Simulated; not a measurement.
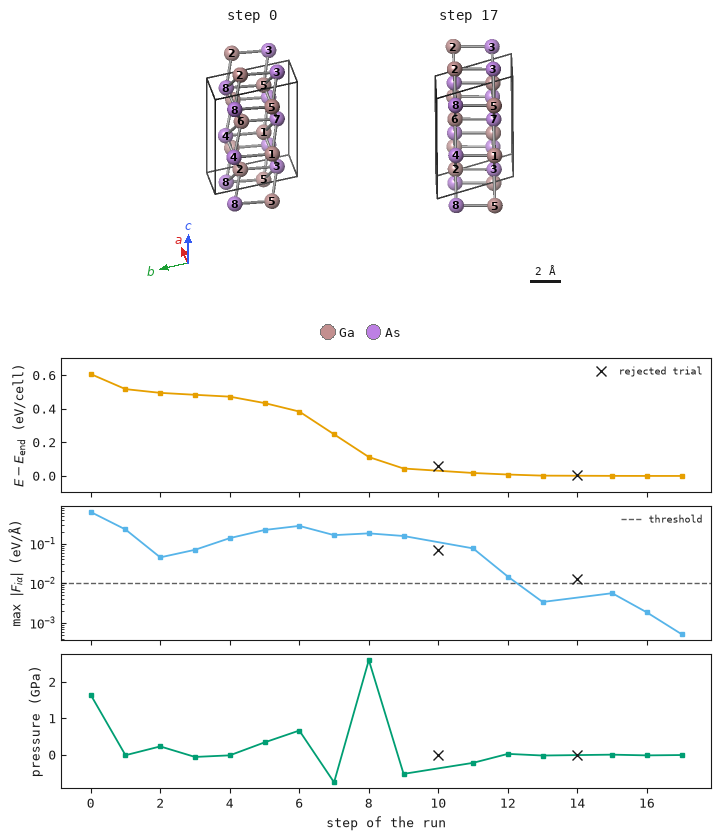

First and last geometry of a relaxation of a crystal of GaAs (built on the TlCl-63 type type), with the history of the run. Style: ball-and-stick. Shown: the cell of the calculation, reduced to other axes, from a free direction. Lengths and directions refer to the drawn axes.

Case: shaken.

Method: DFT, PBEsol, plane waves, PAW. Settings: plane-wave cutoff 420 eV; k-point mesh 6 × 6 × 4; occupations fermi dirac; smearing width 0.05 eV; no spin polarisation; cell and atoms relaxed; force threshold 0.01 eV/Å; at most 120 steps.

Read the history and describe the run.

The run was cut off at its time limit before it had confirmed the relaxation, so the last structure need not be the relaxed one. The atom that moves furthest relative to the cell is Ga6 (0.63 Å roughly along [2 1 0]). By element the largest moves are Ga 0.63 Å, As 0.53 Å. The volume changes by −4.1 %, with a 3.606 → 3.696 Å (+2.5 %), b 6.276 → 6.322 Å (+0.7 %), c 7.149 → 7.581 Å (+6.0 %), α 90.8° → 90.0°, γ 106.5° → 122.9°. Among the contacts that change: Ga6–As7 3.961 → 2.656 Å, Ga2–As3 3.911 → 2.657 Å, Ga5–As8 3.894 → 2.656 Å, Ga1–As4 3.804 → 2.657 Å. New bonds form, among them: Ga1–As4 (3.80 → 2.66 Å), Ga2–As3 (3.91 → 2.66 Å), Ga5–As8 (3.89 → 2.66 Å), Ga6–As7 (3.96 → 2.66 Å). Bond angles that change, for instance: As4–Ga6–As8 145.9° → 180.0°, Ga2–As4–Ga6 146.8° → 180.0°, Ga2–As8–Ga6 148.4° → 180.0°. Within 0.06 Å the space group is P1 at the start and R-3m at the end; at a tighter tolerance small leftover displacements or strains of the cell lower it. Over 15 accepted moves (17 points after the start) the energy falls by 0.607 eV per cell of the calculation. The largest force component goes from 0.64 to 0.00051 eV/Å. The pressure goes from 1.65 to −0.01 GPa. The line search rejected the trial steps at points 10, 14 of the run, counted from 0.

Cost: the PBEsol relaxation behind this (8 atoms in its input) was stopped at its time limit after 25 min of wall time on 2 threads of AMD EPYC (Zen 3), with a peak memory of 0.9 GiB. The command was `dft run input.yaml --threads 2 --pin off --max-ram 2211MiB --backend cpu --events-out ev --progress --plain --runs-dir out`. The host was shared, and the program was a development build.
